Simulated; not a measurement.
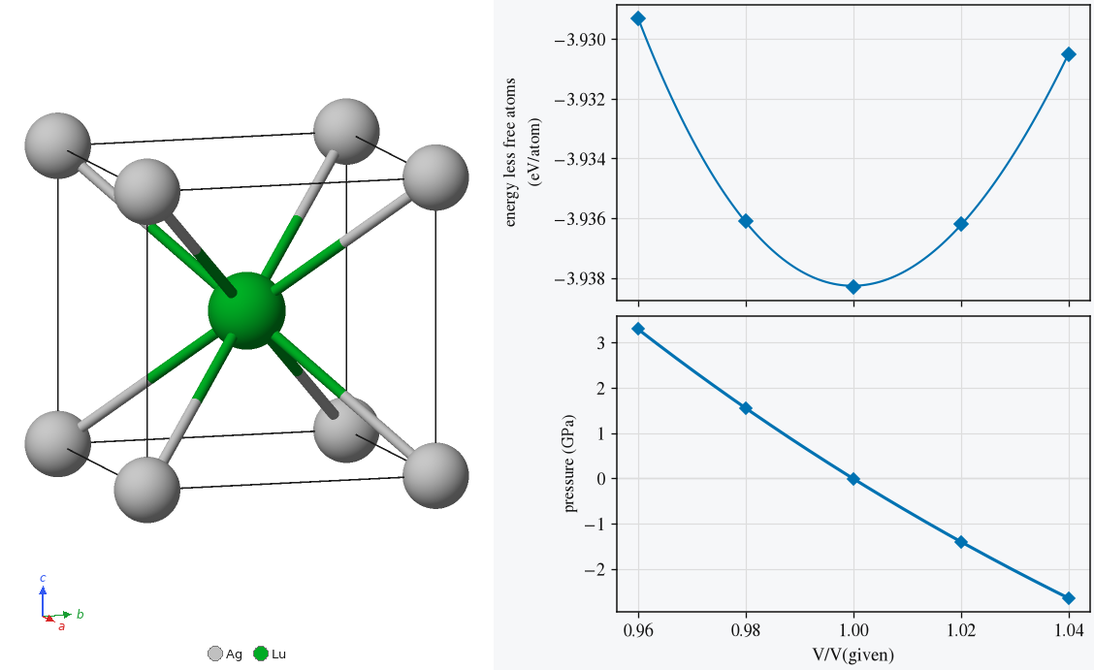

The plot gives the computed energy less free atoms and pressure against V/V(given) for LuAg, space group Pm-3m (No. 221) (cell built by us, not taken from a database). The conventional cell is drawn beside the plot.

Cell as given: a = 3.567 Å, b = 3.567 Å, c = 3.567 Å, α = 90.00°, β = 90.00°, γ = 90.00°; 2 atoms.

Computed with an electronic-structure code: periodic Kohn-Sham DFT of a crystal at fixed atoms, scaled to the stated factor times the given cell; pressure positive in compression, energy less spherical unpolarised free atoms. Level: PBE.

- method: all-electron LAPW
- relativity: scalar
- k mesh: 12×12×12
- occupations: Fermi–Dirac
- smearing width: 0.08 eV
- basis error target: 0.25 (meV/atom)
- nucleus: Gaussian

V(given) is 22.69 Å³/atom.

What equilibrium volume and bulk modulus follow from the curve?

Answer. A third-order Birch–Murnaghan fit gives V0 = 22.69 Å³/atom, B0 = 73.6 GPa and B′ = 4.9.

Read off the course of the pressure.

Answer. It falls from 3.296 GPa at V/V(given) 0.96 to −2.647 GPa at 1.04, and changes sign near 1.00.

Limits of the calculation: no spin-orbit coupling on heavy atoms.

Timing: 5 timed runs behind this (inputs of 2 atoms) took 85 s to 2.1 min of wall time each (median 90 s), on one thread of Intel Xeon at 2.5 GHz (Skylake/Cascade Lake). Launch command: `dft run input.yaml --threads 1 --pin off --max-ram 2048MiB --backend cpu --events-out ev --progress --plain --runs-dir out`. The hosts were shared with other jobs. The program was a development build.
